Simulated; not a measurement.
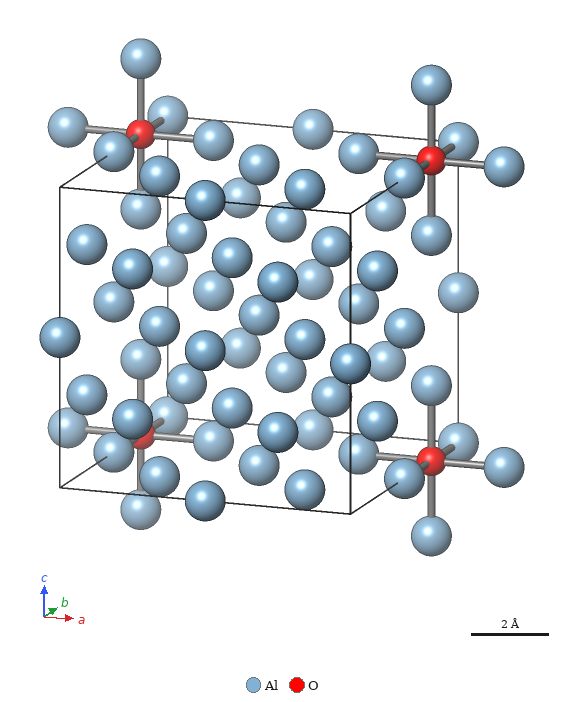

Figure 1. The structure as given in the input (ball-and-stick view of the cell of the calculation, seen slightly off an axis). An atom can appear more than once, as a periodic image.

# Geometry relaxation, with input and output: Al₃₂O (part 1 of 2)

System: Al₃₂O (defect cell, 33 atoms in the cell).
Method: DFT PBE, scalar-relativistic, plane waves, PAW, PAW set soft_1, no spin polarisation.

It belongs to a series of runs on one base structure; here: end point A relaxed.

## Input file
```yaml
crystal:
  lattice:
    - [8.1, 0.0, 0.0]
    - [0.0, 8.1, 0.0]
    - [0.0, 0.0, 8.1]
  atoms:
    - { symbol: Al, position: [0.5, 0.0, 0.0] }
    - { symbol: Al, position: [0.75, 0.25, 0.0] }
    - { symbol: Al, position: [0.75, 0.0, 0.25] }
    - { symbol: Al, position: [0.0, 0.0, 0.0] }
    - { symbol: Al, position: [0.25, 0.25, 0.0] }
    - { symbol: Al, position: [0.5, 0.5, 0.0] }
    - { symbol: Al, position: [0.75, 0.75, 0.0] }
    - { symbol: Al, position: [0.25, 0.0, 0.25] }
    - { symbol: Al, position: [0.5, 0.25, 0.25] }
    - { symbol: Al, position: [0.75, 0.5, 0.25] }
    - { symbol: Al, position: [0.5, 0.0, 0.5] }
    - { symbol: Al, position: [0.75, 0.25, 0.5] }
    - { symbol: Al, position: [0.75, 0.0, 0.75] }
    - { symbol: Al, position: [0.0, 0.5, 0.0] }
    - { symbol: Al, position: [0.25, 0.75, 0.0] }
    - { symbol: Al, position: [0.0, 0.25, 0.25] }
    - { symbol: Al, position: [0.25, 0.5, 0.25] }
    - { symbol: Al, position: [0.5, 0.75, 0.25] }
    - { symbol: Al, position: [0.0, 0.0, 0.5] }
    - { symbol: Al, position: [0.25, 0.25, 0.5] }
    - { symbol: Al, position: [0.5, 0.5, 0.5] }
    - { symbol: Al, position: [0.75, 0.75, 0.5] }
    - { symbol: Al, position: [0.25, 0.0, 0.75] }
    - { symbol: Al, position: [0.5, 0.25, 0.75] }
    - { symbol: Al, position: [0.75, 0.5, 0.75] }
    - { symbol: Al, position: [0.0, 0.75, 0.25] }
    - { symbol: Al, position: [0.0, 0.5, 0.5] }
    - { symbol: Al, position: [0.25, 0.75, 0.5] }
    - { symbol: Al, position: [0.0, 0.25, 0.75] }
    - { symbol: Al, position: [0.25, 0.5, 0.75] }
    - { symbol: Al, position: [0.5, 0.75, 0.75] }
    - { symbol: Al, position: [0.0, 0.75, 0.75] }
    - { symbol: O, position: [0.0045491, 0.7383798, 0.0023994] }
basis:
  ecutwfc: 420.0
kpoints:
  mp_grid: { grid: [3, 3, 3] }
hamiltonian:
  xc: pbe
  pseudopotentials: { kind: paw, paw: { folder: soft_1 } }
scf:
  occupations: { method: gaussian, width: 0.15 }
  lower_state_search: "off"
relax:
  f_tol: 0.03
  max_steps: 60
  adjacent_minimum: "off"
output:
  write_density: true
  write_potential: true
  elf: true
  volumetric_format: npy
```

Hardware: 4 threads of AMD EPYC (Zen 5), 16 GiB of memory available, shared host.

Launched with:
```bash
dft run input.yaml --threads 4 --pin off --max-ram 10240MiB --backend cpu --events-out ev --progress --plain --runs-dir out
```

## Log
```
Engine: dft, x86_64-unknown-linux-gnu
Pseudopotentials: kind: paw
Pseudopotential: Al, paw, valence charge 3, recommended cutoff 420 eV (normal), [file]
Pseudopotential: O, paw, valence charge 6, recommended cutoff 420 eV (normal), [file]
Functional definition: PBE
  parameter kappa = 0.804
  parameter beta = 0.06672455060314922
  exchange = pbe_x(kappa = kappa, mu = beta*pi^2/3)
  correlation = pbe_c(beta = beta)
Crystal: 33 atoms, lattice volume = 531.441 Å³
Basis set: ecut = 420 eV, 10395 PW (Γ), exchange–correlation on 120×120×120 points (8 copies of the dense FFT grid, shifted against one another)
Bands: 84, of which v1, the nominal top of the filled ones, is band 51 counted from 1 (50 counted from 0)
Symmetry: 1 space group operations
Space group: P1 (ITA 1), of the structure as read, at distance tolerance 8.1e-5 Å
k-points: 14 of 27 (time reversal used)
Non-local potential: Al, projectors of the file, l = 0: 2, l = 1: 2, l = 2: 1
Non-local potential: O, projectors of the file, l = 0: 2, l = 1: 2, l = 2: 1
PAW form: soft (Blöchl's): semilocal exchange-correlation on the pseudo side does not see the compensation charge
PAW one-centre angular grid: Al, 110 points (default); XC on 64 Gauss nodes
PAW one-centre angular grid: O, 110 points (default); XC on 64 Gauss nodes
Initial density: superposition of atomic densities (chi_scale 0.1, normalization cell, long waves kept (reshape's long-wave potential 0.70 eV rms))
Initial wavefunctions: pseudopotential atomic-orbital guess
Functional: x = pbe(κ = 0.804, μ = 0.2195149727645171), c = pbe(β = 0.06672455060314922)
SCF iter   1: F=—  HF=-17781.801427 eV  |F-HF|=—  |Δ(HF+E_count)|=         —  Δρ=8.32e-2  dr2=1.16e2  ethr=3.10e-3  ⟨swp⟩=8.4  Hψ=5802  notcnv=0
preconditioner: auto → Resta (q_TF=auto, 2.072 Å⁻¹)  ε∞=6.4  [insulator: Δε(μ)=0.161 eV  Ē_g=7.019 eV  σ=0.150 eV  W_gap=0.54  n_scr=80 (ndim 8)  ℏωp=16.3 eV  f_vac=0.000  D(μ)=7.54/eV (n_scr^D=32)  ε∞_Penn≈6.4]
SCF iter   2: F=—  HF=-17771.032586 eV  |F-HF|=—  |Δ(HF+E_count)|=    1.08e1  Δρ=3.74e-2  dr2=2.07e1  ethr=3.10e-3  ⟨swp⟩=3.0  Hψ=2399  notcnv=0  defer=284
preconditioner: auto → Kerker (q_TF=auto, 2.072 Å⁻¹)  [metal: Δε(μ)=0.015 eV  Ē_g=6.864 eV  σ=0.150 eV  W_gap=0.06  n_scr=80 (ndim 8)  ℏωp=16.1 eV  f_vac=0.000  D(μ)=12.26/eV (n_scr^D=80)]
SCF iter   3: F=—  HF=-17767.758966 eV  |F-HF|=—  |Δ(HF+E_count)|=    3.27e0  Δρ=1.07e-2  dr2=1.63e0  ethr=3.10e-3  ⟨swp⟩=3.4  Hψ=2251  notcnv=0  defer=311
SCF iter   4: F=—  HF=-17767.300506 eV  |F-HF|=—  |Δ(HF+E_count)|=   4.58e-1  Δρ=5.46e-3  dr2=1.74e-1  ethr=1.60e-3  ⟨swp⟩=2.2  Hψ=2107  notcnv=0  defer=315
SCF iter   5: F=—  HF=-17767.269758 eV  |F-HF|=—  |Δ(HF+E_count)|=   3.07e-2  Δρ=5.61e-4  dr2=9.52e-4  ethr=1.71e-4  ⟨swp⟩=2.0  Hψ=1805  notcnv=0  defer=315
SCF iter   6: F=—  HF=-17767.269161 eV  |F-HF|=—  |Δ(HF+E_count)|=   5.97e-4  Δρ=1.71e-4  dr2=1.24e-4  ethr=9.33e-7  ⟨swp⟩=2.2  Hψ=1724  notcnv=0  defer=315
SCF iter   7: F=-17767.269152 eV  HF=-17767.269153 eV  |F-HF|=6.28e-7  |Δ(HF+E_count)|=   8.58e-6  Δρ=1.99e-5  dr2=1.80e-6  ethr=2.21e-8  ⟨swp⟩=8.9  Hψ=6563  notcnv=0
SCF 1 converged in 7 iterations: F = -17767.269152 eV  dr2 = 1.80e-6
  greatest PAW one-centre occupation: 0.878 electrons in one spin orbital (limit 2), on the O atom at site 32 (counted from 0), in its partial waves of l = 0
relax step   1: F+E_penalty+E_count = -17767.26915223 eV  Δ(F+E_penalty+E_count) = +0.000e0 eV  max|allowed force component| = 1.338e0 eV/Å  Δτ_max = 0.0000 Å  (7 SCF iters, dr2 threshold 2.25e-5 eV, accepted)
Initial density: handed on by an earlier stage of this run
Initial wavefunctions: those handed on with the density
iter 1 solved again at ethr=9.97e-5 eV; its pass at ethr=3.10e-3 eV (dr2=1.02e-1 eV) is discarded
SCF iter   1: F=—  HF=-17767.550402 eV  |F-HF|=—  |Δ(HF+E_count)|=         —  Δρ=2.47e-3  dr2=1.00e-1  ethr=9.97e-5  ⟨swp⟩=1.0  Hψ=4068  notcnv=0  defer=326
preconditioner: auto → Kerker (q_TF=auto, 2.072 Å⁻¹)  [metal: Δε(μ)=0.081 eV  Ē_g=6.962 eV  σ=0.150 eV  W_gap=0.30  n_scr=80 (ndim 8)  ℏωp=16.1 eV  f_vac=0.000  D(μ)=9.48/eV (n_scr^D=56)]
SCF iter   2: F=—  HF=-17767.538436 eV  |F-HF|=—  |Δ(HF+E_count)|=   1.20e-2  Δρ=1.04e-3  dr2=2.25e-2  ethr=9.85e-5  ⟨swp⟩=1.7  Hψ=1030  notcnv=0  defer=326
SCF iter   3: F=—  HF=-17767.535055 eV  |F-HF|=—  |Δ(HF+E_count)|=   3.38e-3  Δρ=7.14e-4  dr2=3.29e-3  ethr=2.20e-5  ⟨swp⟩=2.4  Hψ=1637  notcnv=0  defer=326
SCF iter   4: F=—  HF=-17767.534498 eV  |F-HF|=—  |Δ(HF+E_count)|=   5.57e-4  Δρ=1.02e-4  dr2=7.06e-5  ethr=3.22e-6  ⟨swp⟩=2.0  Hψ=1630  notcnv=0  defer=326
SCF iter   5: F=-17767.534473 eV  HF=-17767.534474 eV  |F-HF|=1.30e-6  |Δ(HF+E_count)|=   2.36e-5  Δρ=2.30e-5  dr2=2.19e-6  ethr=6.92e-8  ⟨swp⟩=8.9  Hψ=7700  notcnv=0
SCF 2 converged in 5 iterations: F = -17767.534473 eV  dr2 = 2.19e-6
  greatest PAW one-centre occupation: 0.877 electrons in one spin orbital (limit 2), on the O atom at site 32 (counted from 0), in its partial waves of l = 0
relax step   2: F+E_penalty+E_count = -17767.53447307 eV  Δ(F+E_penalty+E_count) = -2.653e-1 eV  max|allowed force component| = 6.542e-1 eV/Å  Δτ_max = 0.0523 Å  (5 SCF iters, dr2 threshold 1.00e-4 eV, accepted)
SCF iter   1: F=—  HF=-17767.648842 eV  |F-HF|=—  |Δ(HF+E_count)|=         —  Δρ=2.82e-3  dr2=1.01e-1  ethr=6.96e-4  ⟨swp⟩=2.6  Hψ=2619  notcnv=0  defer=283
preconditioner: auto → Kerker (q_TF=auto, 2.072 Å⁻¹)  [metal: Δε(μ)=0.096 eV  Ē_g=6.929 eV  σ=0.150 eV  W_gap=0.34  n_scr=80 (ndim 8)  ℏωp=16.1 eV  f_vac=0.000  D(μ)=9.22/eV (n_scr^D=56)]
SCF iter   2: F=—  HF=-17767.635621 eV  |F-HF|=—  |Δ(HF+E_count)|=   1.32e-2  Δρ=1.24e-3  dr2=2.31e-2  ethr=9.92e-5  ⟨swp⟩=1.0  Hψ=1358  notcnv=0  defer=287
SCF iter   3: F=—  HF=-17767.631558 eV  |F-HF|=—  |Δ(HF+E_count)|=   4.06e-3  Δρ=8.91e-4  dr2=4.77e-3  ethr=2.27e-5  ⟨swp⟩=2.1  Hψ=1523  notcnv=0  defer=287
SCF iter   4: F=—  HF=-17767.630724 eV  |F-HF|=—  |Δ(HF+E_count)|=   8.34e-4  Δρ=1.18e-4  dr2=7.50e-5  ethr=4.68e-6  ⟨swp⟩=2.0  Hψ=1531  notcnv=0  defer=287
SCF iter   5: F=-17767.630702 eV  HF=-17767.630703 eV  |F-HF|=1.40e-6  |Δ(HF+E_count)|=   2.07e-5  Δρ=2.56e-5  dr2=2.79e-6  ethr=2.62e-8  ⟨swp⟩=9.0  Hψ=7761  notcnv=0
SCF 3 converged in 5 iterations: F = -17767.630702 eV  dr2 = 2.79e-6
  greatest PAW one-centre occupation: 0.876 electrons in one spin orbital (limit 2), on the O atom at site 32 (counted from 0), in its partial waves of l = 0
relax step   3: F+E_penalty+E_count = -17767.63070154 eV  Δ(F+E_penalty+E_count) = -9.623e-2 eV  max|allowed force component| = 3.445e-1 eV/Å  Δτ_max = 0.0732 Å  (5 SCF iters, dr2 threshold 2.67e-5 eV, accepted)
SCF iter   1: F=—  HF=-17767.723350 eV  |F-HF|=—  |Δ(HF+E_count)|=         —  Δρ=3.69e-3  dr2=2.45e-1  ethr=9.01e-4  ⟨swp⟩=3.1  Hψ=2782  notcnv=0  defer=230
preconditioner: auto → Kerker (q_TF=auto, 2.072 Å⁻¹)  [metal: Δε(μ)=0.109 eV  Ē_g=6.924 eV  σ=0.150 eV  W_gap=0.39  n_scr=80 (ndim 8)  ℏωp=16.1 eV  f_vac=0.000  D(μ)=9.04/eV (n_scr^D=56)]
SCF iter   2: F=—  HF=-17767.691210 eV  |F-HF|=—  |Δ(HF+E_count)|=   3.21e-2  Δρ=1.85e-3  dr2=6.95e-2  ethr=2.41e-4  ⟨swp⟩=1.1  Hψ=1367  notcnv=0  defer=228
[...]
relax step   4: F+E_penalty+E_count = -17767.67866742 eV  Δ(F+E_penalty+E_count) = -4.797e-2 eV  max|allowed force component| = 5.447e-1 eV/Å  Δτ_max = 0.0998 Å  (5 SCF iters, dr2 threshold 2.83e-5 eV, accepted)
preconditioner: auto → Kerker (q_TF=auto, 2.072 Å⁻¹)  [metal: Δε(μ)=0.095 eV  Ē_g=6.931 eV  σ=0.150 eV  W_gap=0.31  n_scr=80 (ndim 8)  ℏωp=16.1 eV  f_vac=0.000  D(μ)=8.89/eV (n_scr^D=56)]
  Residual-converged pass: ⟨swp⟩=1.0  Hψ=1232  notcnv=0  max |occ|·‖R‖ = 7.0e-9 eV (tolerance 1.0e-8 eV)  dr2=2.90e-6  dr2_onsite=6.23e-9  max |Δocc| = 6.1e-11
  greatest PAW one-centre occupation: 0.875 electrons in one spin orbital (limit 2), on the O atom at site 32 (counted from 0), in its partial waves of l = 0
relax step   5: F+E_penalty+E_count = -17767.81234359 eV  Δ(F+E_penalty+E_count) = -1.337e-1 eV  max|allowed force component| = 4.664e-1 eV/Å  Δτ_max = 0.2000 Å  (6 SCF iters, dr2 threshold 8.23e-5 eV, accepted)
preconditioner: auto → Kerker (q_TF=auto, 2.072 Å⁻¹)  [metal: Δε(μ)=0.023 eV  Ē_g=6.938 eV  σ=0.150 eV  W_gap=0.09  n_scr=80 (ndim 8)  ℏωp=16.1 eV  f_vac=0.000  D(μ)=9.21/eV (n_scr^D=56)]
relax step   6: F+E_penalty+E_count = -17767.92062667 eV  Δ(F+E_penalty+E_count) = -1.083e-1 eV  max|allowed force component| = 4.742e-1 eV/Å  Δτ_max = 0.1946 Å  (5 SCF iters, dr2 threshold 1.00e-4 eV, accepted)
preconditioner: auto → Kerker (q_TF=auto, 2.072 Å⁻¹)  [metal: Δε(μ)=0.060 eV  Ē_g=6.944 eV  σ=0.150 eV  W_gap=0.22  n_scr=80 (ndim 8)  ℏωp=16.1 eV  f_vac=0.000  D(μ)=9.58/eV (n_scr^D=56)]
  Residual-converged pass: ⟨swp⟩=1.0  Hψ=1232  notcnv=0  max |occ|·‖R‖ = 7.0e-9 eV (tolerance 1.0e-8 eV)  dr2=3.33e-6  dr2_onsite=7.70e-9  max |Δocc| = 5.8e-11
  greatest PAW one-centre occupation: 0.874 electrons in one spin orbital (limit 2), on the O atom at site 32 (counted from 0), in its partial waves of l = 0
relax step   7: F+E_penalty+E_count = -17768.04650895 eV  Δ(F+E_penalty+E_count) = -1.259e-1 eV  max|allowed force component| = 6.138e-1 eV/Å  Δτ_max = 0.2000 Å  (6 SCF iters, dr2 threshold 1.00e-4 eV, accepted)
preconditioner: auto → Kerker (q_TF=auto, 2.072 Å⁻¹)  [metal: Δε(μ)=0.028 eV  Ē_g=6.943 eV  σ=0.150 eV  W_gap=0.11  n_scr=80 (ndim 8)  ℏωp=16.1 eV  f_vac=0.000  D(μ)=9.43/eV (n_scr^D=56)]
  greatest PAW one-centre occupation: 0.873 electrons in one spin orbital (limit 2), on the O atom at site 32 (counted from 0), in its partial waves of l = 0
relax step   8: F+E_penalty+E_count = -17768.16570010 eV  Δ(F+E_penalty+E_count) = -1.192e-1 eV  max|allowed force component| = 8.607e-1 eV/Å  Δτ_max = 0.2000 Å  (6 SCF iters, dr2 threshold 1.00e-4 eV, accepted)
preconditioner: auto → Kerker (q_TF=auto, 2.072 Å⁻¹)  [metal: Δε(μ)=0.028 eV  Ē_g=6.937 eV  σ=0.150 eV  W_gap=0.11  n_scr=80 (ndim 8)  ℏωp=16.1 eV  f_vac=0.000  D(μ)=9.02/eV (n_scr^D=56)]
  greatest PAW one-centre occupation: 0.871 electrons in one spin orbital (limit 2), on the O atom at site 32 (counted from 0), in its partial waves of l = 0
relax step   9: F+E_penalty+E_count = -17768.28829829 eV  Δ(F+E_penalty+E_count) = -1.226e-1 eV  max|allowed force component| = 1.003e0 eV/Å  Δτ_max = 0.1985 Å  (6 SCF iters, dr2 threshold 1.00e-4 eV, accepted)
preconditioner: auto → Kerker (q_TF=auto, 2.072 Å⁻¹)  [metal: Δε(μ)=0.007 eV  Ē_g=6.954 eV  σ=0.150 eV  W_gap=0.03  n_scr=80 (ndim 8)  ℏωp=16.1 eV  f_vac=0.000  D(μ)=8.50/eV (n_scr^D=32)]
relax step  10: F+E_penalty+E_count = -17768.60911857 eV  Δ(F+E_penalty+E_count) = -3.208e-1 eV  max|allowed force component| = 8.433e-1 eV/Å  Δτ_max = 0.2000 Å  (6 SCF iters, dr2 threshold 1.00e-4 eV, accepted)
preconditioner: auto → Kerker (q_TF=auto, 2.072 Å⁻¹)  [metal: Δε(μ)=0.067 eV  Ē_g=6.955 eV  σ=0.150 eV  W_gap=0.24  n_scr=80 (ndim 8)  ℏωp=16.1 eV  f_vac=0.000  D(μ)=8.21/eV (n_scr^D=32)]
  Residual-converged pass: ⟨swp⟩=1.0  Hψ=1232  notcnv=0  max |occ|·‖R‖ = 6.9e-9 eV (tolerance 1.0e-8 eV)  dr2=8.42e-7  dr2_onsite=1.31e-8  max |Δocc| = 6.0e-11
  greatest PAW one-centre occupation: 0.870 electrons in one spin orbital (limit 2), on the O atom at site 32 (counted from 0), in its partial waves of l = 0
relax step  11: F+E_penalty+E_count = -17768.85246557 eV  Δ(F+E_penalty+E_count) = -2.433e-1 eV  max|allowed force component| = 5.080e-1 eV/Å  Δτ_max = 0.1950 Å  (6 SCF iters, dr2 threshold 1.00e-4 eV, accepted)
preconditioner: auto → Kerker (q_TF=auto, 2.072 Å⁻¹)  [metal: Δε(μ)=0.070 eV  Ē_g=6.970 eV  σ=0.150 eV  W_gap=0.25  n_scr=80 (ndim 8)  ℏωp=16.1 eV  f_vac=0.000  D(μ)=8.48/eV (n_scr^D=32)]
relax step  12: F+E_penalty+E_count = -17769.03777566 eV  Δ(F+E_penalty+E_count) = -1.853e-1 eV  max|allowed force component| = 3.505e-2 eV/Å  Δτ_max = 0.2000 Å  (6 SCF iters, dr2 threshold 9.36e-5 eV, accepted)
preconditioner: auto → Kerker (q_TF=auto, 2.072 Å⁻¹)  [metal: Δε(μ)=0.088 eV  Ē_g=6.973 eV  σ=0.150 eV  W_gap=0.31  n_scr=80 (ndim 8)  ℏωp=16.1 eV  f_vac=0.000  D(μ)=8.45/eV (n_scr^D=32)]
relax step  13: F+E_penalty+E_count = -17769.03777593 eV  Δ(F+E_penalty+E_count) = -2.705e-7 eV  max|allowed force component| = 3.493e-2 eV/Å  Δτ_max = 0.0000 Å  (4 SCF iters, accepted)
preconditioner: auto → Kerker (q_TF=auto, 2.072 Å⁻¹)  [metal: Δε(μ)=0.090 eV  Ē_g=6.974 eV  σ=0.150 eV  W_gap=0.32  n_scr=80 (ndim 8)  ℏωp=16.1 eV  f_vac=0.000  D(μ)=8.47/eV (n_scr^D=32)]
relax step  14: F+E_penalty+E_count = -17769.03861957 eV  Δ(F+E_penalty+E_count) = -8.436e-4 eV  max|allowed force component| = 2.944e-3 eV/Å  Δτ_max = 0.0116 Å  (6 SCF iters, accepted)
```

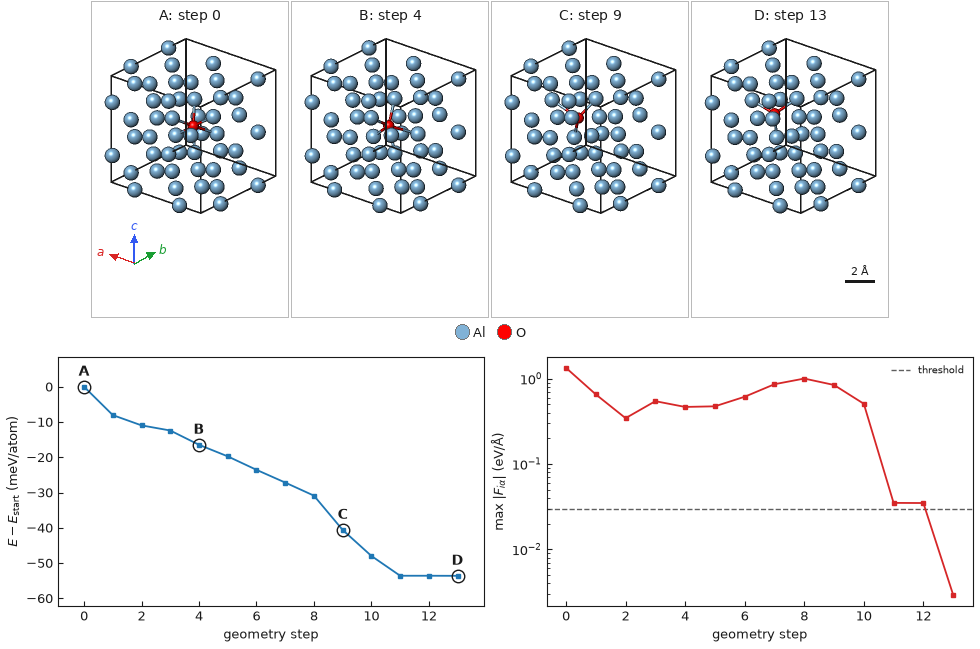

Figure 2. Frames of the relaxation (ball-and-stick view of the cell of the calculation (origin shifted), seen at an oblique angle) above the curves, on which the letters mark them (the first geometry is step 0 here and step 1 in the log).

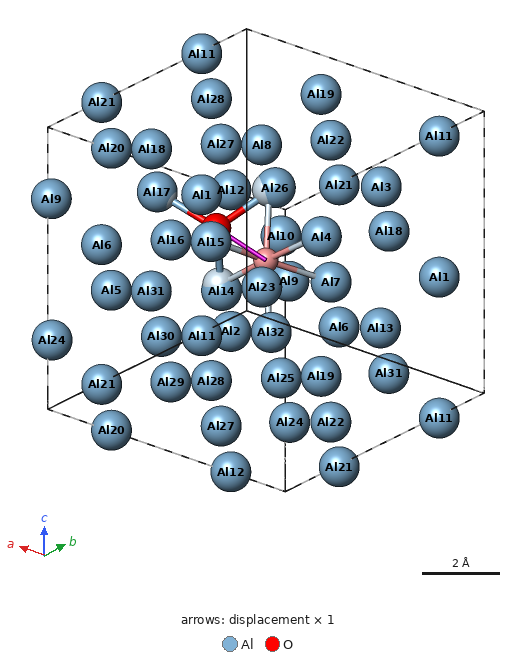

Figure 3. Start (faint) and end (solid) with the displacements as pink arrows, at true length (ball-and-stick view of the cell of the calculation (origin shifted), seen at an oblique angle). Over 13 geometry steps the energy falls by 53.6 meV per atom. Largest force component: 1.3 eV/Å at the start, 0.0029 eV/Å at the end. The atom that moves furthest is O33 (1.62 Å). By element the largest moves are O 1.62 Å, Al 0.17 Å. The cell stays as it was. Among the contacts that change: Al17–O33 3.421 → 1.899 Å, Al32–O33 2.047 → 3.383 Å, Al7–O33 2.064 → 3.383 Å, Al4–O33 2.120 → 3.384 Å. New near contacts form: Al17–O33 (3.42 → 1.90 Å). Near contacts open: Al32–O33 (2.05 → 3.38 Å), Al4–O33 (2.12 → 3.38 Å), Al7–O33 (2.06 → 3.38 Å). Among the angles that change: Al15–O33–Al26 91.5° → 109.5°, Al14–O33–Al26 93.2° → 109.5°, Al14–O33–Al15 93.8° → 109.5°. (Atoms are counted from 1 in the order of the input.)

```
NSCF: frozen V_eff on 14 k-points
the band table was solved once a step of the walk had ended and its energy, with any forces and stress, was formed, with the checks that follow a solve (7013 applications of the Hamiltonian). They found nothing against the state; the energy, forces and stress were not computed again (output.eigenvalues in the input reference)
Free energy (F): -17769.038620 eV
Harris-Foulkes:  -17769.038620 eV  (|F-HF|=4.42e-9)
Internal energy: -17768.943408 eV  (E = F + TS)
E sigma→0 (E₀):  -17768.991014 eV
Entropy (-TS):   -0.095211 eV (-2.885 meV/atom)
Fermi energy:    7.970520 eV
--- Per-component energies (eV) ---
  E_band       = 320.352984
  E_kinetic    = 895.502119
  E_local      = -308.515764  (includes V_loc(G=0)·N_el)
  E_nonlocal   = 372.732860
  E_hartree    = 271.993973
  E_xc         = -1279.548685
  E_vxc        = -1027.437460  (∫ρ·V_xc dr)
  E_paw        = -15184.361634  (= ΣΔE_a)
  E_vpaw       = -155.919045  (= ΣTr[D̂ρ^β])
  E_aug_tail   = 0.000704  (compensation charges beyond the density's cutoff)
  E_ewald      = -2536.746981
  E_smearing   = -0.095211  (= −TS)
  E_closure    = 0.000000  (closes the sum)
  Σ components = -17769.038620   (vs F -17769.038620, Δ=0.00e0)
```

Timing: the PBE relaxation behind this (33 atoms in its input) took 64 s of wall time on 4 threads of AMD EPYC 9R45 (Zen 5). The machine was shared with other jobs. The program was a development build.
